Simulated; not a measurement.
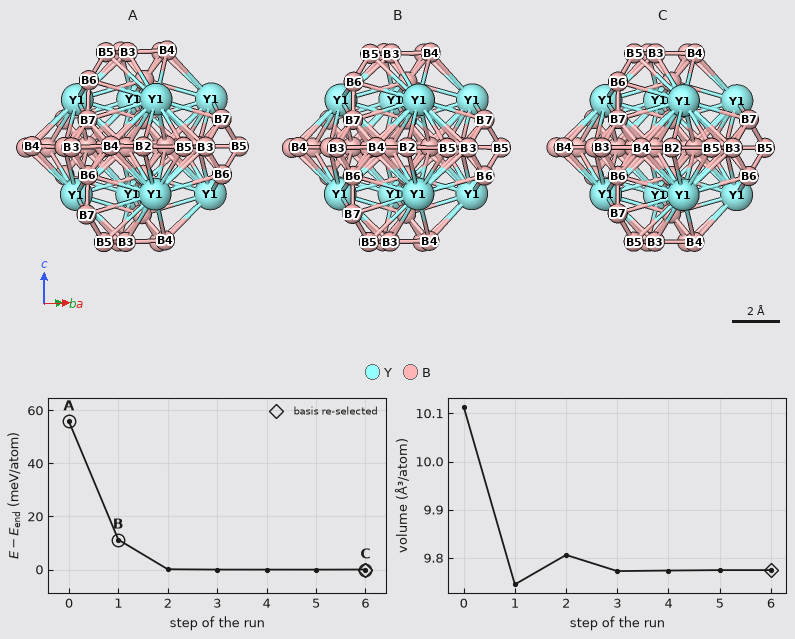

Frames of a relaxation of solid YB$_{6}$ (a generated structure, set up in P1), marked on the history of the run. The picture is a ball-and-stick view of the atoms within 5.0 Å of the atom that moves most (axes of the cell of the calculation), seen from a free direction.

The start is a swapped structure.

Theory: DFT, PAW plane waves, r2SCAN. Set-up: plane-wave cutoff 500 eV; k-point mesh 5 × 4 × 4; occupations fermi dirac; smearing width 0.05 eV; no spin polarisation; cell and atoms relaxed; force threshold 0.03 eV/Å; at most 60 steps.

Describe the path.

Answer. The energy falls by 55.8 meV per atom in 5 accepted moves (6 points after the start). Largest force component: 3 eV/Å at the start, 0.003 eV/Å at the end. The pressure goes from −2.48 to 0.00 GPa. The SCF was repeated once at an unchanged geometry on a basis and grid sized afresh for the cell, which shifted the energy by less than 0.05 meV per atom at most. The largest moves relative to the cell, 0.066 Å, are those of B3 and B4. B3 goes roughly along [2 −3 1]. By element the largest moves are B 0.066 Å, Y 0.028 Å. The volume changes by −3.4 %, with a 4.121 → 4.088 Å (−0.8 %), b 4.165 → 4.091 Å (−1.8 %), c 4.126 → 4.091 Å (−0.9 %), α 89.4° → 90.0°, β 89.3° → 90.0°, γ 88.7° → 90.0°. Some distances before and after: Y1–B7 3.153 → 3.005 Å, B3–B5 1.733 → 1.629 Å, Y1–B4 3.099 → 3.004 Å, B2–B3 1.649 → 1.741 Å. The space group (tolerance 0.01 Å) goes from P1 (No. 1) to Pm-3m (No. 221). Energy changes below include the shifts from bases selected anew. From step 0 to 1: Y1 moves most (0.05 Å), volume −3.6 %, energy −44.6 meV per atom. From step 1 to 6: B3 moves most (0.03 Å), volume +0.3 %, energy −11.3 meV per atom.

Limits of the set-up: the k-point mesh may be coarse for a cell with partly filled bands.

Time and hardware: the run behind this (7 atoms in its input) took 23 s on 2 threads (processor not recorded). The command was `dft run input.yaml --threads 2 --pin off --max-ram 2560MiB --backend cpu --events-out ev --progress --plain --runs-dir out`. The program was a development build.
